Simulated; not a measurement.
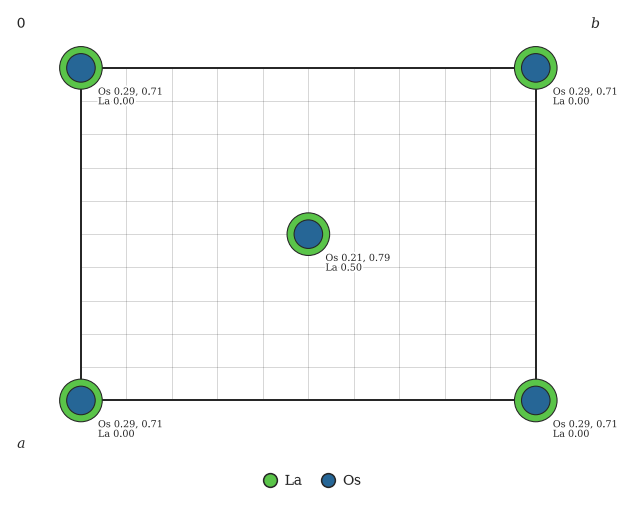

Plan of a unit cell projected along c (a down the page, b across); the numbers are heights as fractions of c, and atoms on the cell's edges are repeated. The grid marks tenths of a and b. Source: the geometry relaxed at fixed volume with the program, DFT PBEsol, scalar-relativistic, plane waves, PAW; the starting structure was generated, so it need not be a known form of this composition. Symmetry computed with spglib at a tolerance of 0.002 Å; standard conventional cell.

a = 2.808 Å, b = 3.840 Å, c = 10.525 Å, α = 90.00°, β = 90.00°, γ = 90.00°.

### What does the cell contain?

2 La, 4 Os: LaOs2, Z = 2.

### Which space group?

Immm (No. 71), body-centred orthorhombic.

### Give the independent sites, coordinates to two places.

```
atom  site  symmetry     x     y     z
  La    2a       mmm  0.00  0.00  0.00
  Os    4i       mm2  0.00  0.00  0.71
```

The PBEsol fixed-volume relaxation behind this (3 atoms in its input) needed 45 s on 4 threads of Arm Neoverse N1, with a peak memory of 0.65 GiB. The host was shared with other jobs. The program was a development build.
